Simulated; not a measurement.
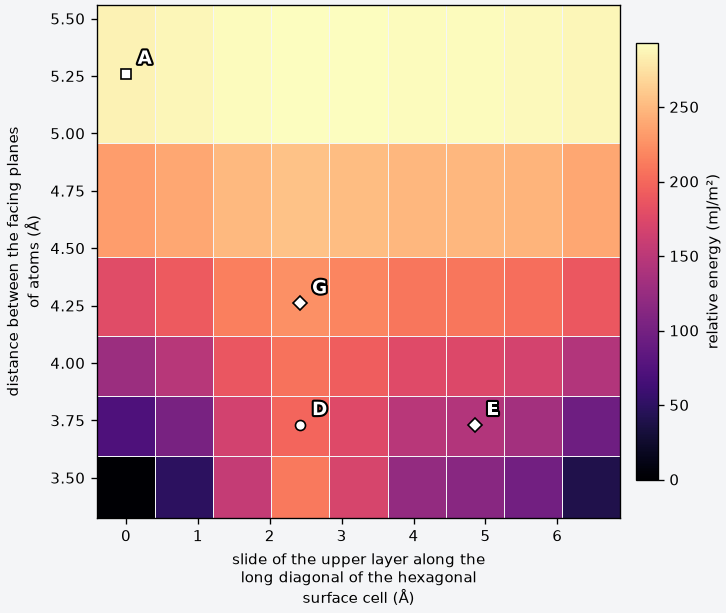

A bilayer of two InP sheets of the honeycomb type, the upper one turned by 180 degrees about the normal (4 atoms in the cell). The upper layer of a bilayer is slid along a line and lifted, both layers rigid. First axis: slide of the upper layer along the long diagonal of the hexagonal surface cell, from P4 above In1. Second axis: distance between the facing planes of atoms. Grid: 9 × 6 points. Points are written as (first, second). Energies: mJ/m², counted from the lowest grid point. Level of theory: DFT PBE+D3(BJ), scalar-relativistic, plane waves, PAW. Settings: cutoff 420 eV, k-mesh 9×9×1, gaussian smearing 0.05 eV, no spin polarisation.

Drawn: one coloured cell a grid point, lettered points.

Q: What kind of point is each of D, E, G: minimum, saddle, maximum or slope?

A: D: saddle point; E: on a slope; G: on a slope. (In these two coordinates alone; a stationary point may lie a little off the grid point.)

Q: Rank the lettered points by energy, lowest first.

A: E (144 mJ/m²), D (199 mJ/m²), G (225 mJ/m²), A (285 mJ/m²).

PAW datasets: the set soft_1.

The run behind this (4 atoms in its input) took 14 min of wall time on one thread of Arm Neoverse V1. The command was `dft run input.yaml --threads 1 --pin off --max-ram 3072MiB --backend cpu --events-out ev --progress --plain --runs-dir out`. The host was shared, and the program was a development build.
